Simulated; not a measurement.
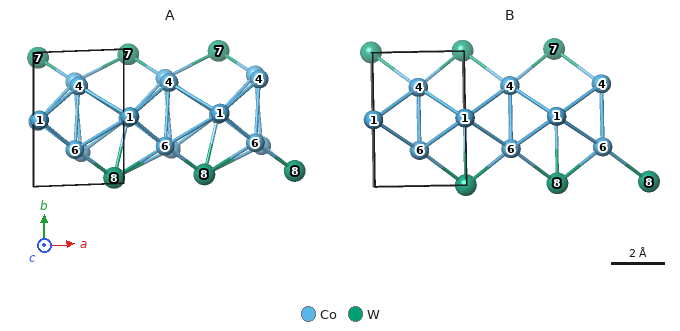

Two geometries of solid Co$_{3}$W (a generated structure, set up in P1) (coarse preliminary run), drawn at one scale. One is the start of a relaxation, the other its converged end. A ball-and-stick model of the cell of the calculation, repeated 3 × 1 × 1 with one cell outlined, seen along the c axis.

All numbers below come from an electronic-structure code, DFT PBE, scalar-relativistic, plane waves, PAW. (plane-wave cutoff 420 eV; k-point mesh 6 × 4 × 4; occupations gaussian; smearing width 0.2 eV; collinear spin; cell and atoms relaxed; force threshold 0.025 eV/Å; at most 60 steps)

Question: Which geometry has the lower energy?

Answer: Structure B is the relaxed one. The largest move relative to the cell is that of a W atom, 0.49 Å along [3 −1 −1]. Largest moves by element: W 0.49 Å, Co 0.29 Å. The volume changes by +1.8 %, with a 3.472 → 3.519 Å (+1.4 %), b 5.149 → 5.157 Å (+0.1 %), c 5.244 → 5.254 Å (+0.2 %), α 89.7° → 90.0°, β 91.3° → 90.0°, γ 87.8° → 90.0°. Near-neighbour distances that change, for instance: Co–Co 2.999 → 2.509 Å, Co–W 2.136 → 2.585 Å, Co–Co 2.099 → 2.508 Å, Co–W 2.205 → 2.586 Å. The space group (tolerance 0.01 Å) goes from P1 (No. 1) to Pmmm (No. 47). Over 4 accepted moves (5 points after the start) the energy falls by 395 meV per atom. Largest force component: 3.9 eV/Å at the start, 0.0028 eV/Å at the end. The pressure goes from 21.43 to 0.10 GPa. At 1 point the geometry stayed and the basis and grid were re-selected for the new cell (energy shift of 0.3 meV per atom at most each time). The run took 3 min on 4 threads of Intel(R) Xeon(R) 6975P-C (Granite Rapids), with other jobs on the host, peak memory 0.92 GiB.
